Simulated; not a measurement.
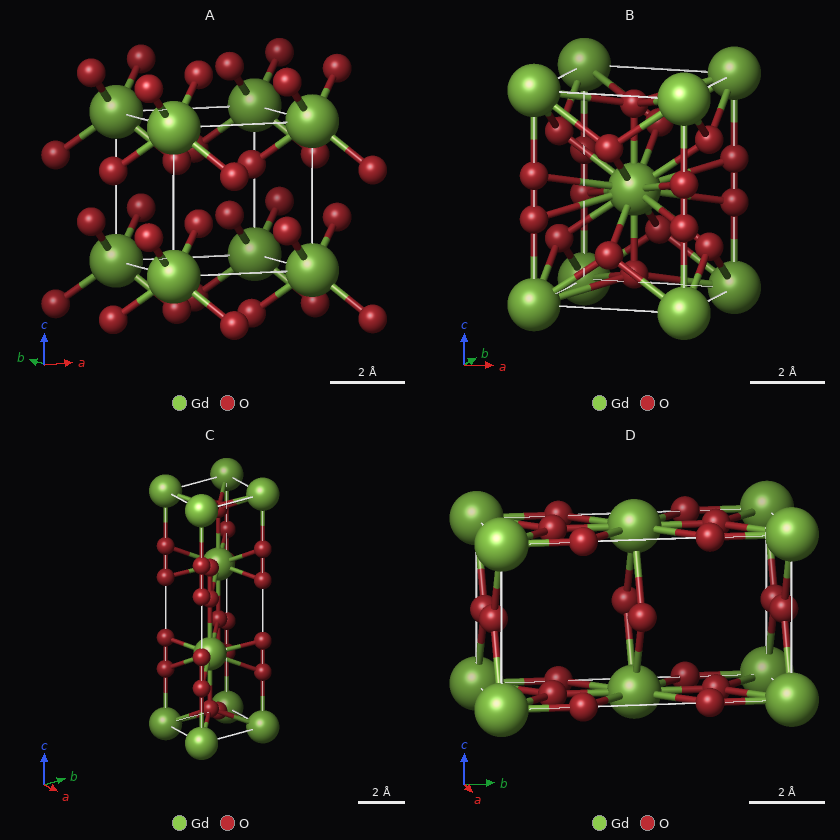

Four structures of GdO4, each relaxed to rest (conventional cells in solid outline, small ones repeated, each panel with its own scale). Method: DFT PBE, scalar-relativistic, plane waves, PAW, with collinear spins.

Question: Give the type and space group of each panel.

Answer: A: 5 atoms a cell on a primitive cubic lattice, P-43m; B: 10 atoms a cell on a body-centred tetragonal lattice, I4/mmm; C: 15 atoms a cell on a rhombohedral (trigonal R) lattice, R-3m; D: 10 atoms a cell on a base-centred orthorhombic lattice, Cmmm.

Question: Rank them by energy, lowest first.

Answer: C, then D (+91 meV/atom), B (+360 meV/atom) and A (+1129 meV/atom), energies at zero smearing.

Question: Collect the results in a table.

Answer:
| panel | structure | E − E(lowest) (meV/atom) | volume (Å³/atom) | gap (eV) |
| --- | --- | --- | --- | --- |
| C | R-3m | 0 | 11.2 | metal |
| D | Cmmm | 91 | 13.4 | metal |
| B | I4/mmm | 360 | 11.1 | metal |
| A | P-43m | 1129 | 13.4 | metal |

Some of these may be structure types tried for this composition rather than known phases, and the most stable form need not be among them. Gaps are taken on the k-mesh, the band path or extra points of each run.

Cost: 4 timed runs behind this (PBE cell relaxation; inputs of 5 atoms) took 1.8 to 8.9 min of wall time each, on one thread of Arm Neoverse V1. Launch command: `dft run input.yaml --threads 1 --pin off --max-ram 2560MiB --backend cpu --events-out ev --progress --plain --runs-dir out`. The hosts were shared, so the times are rough. The program was a development build.
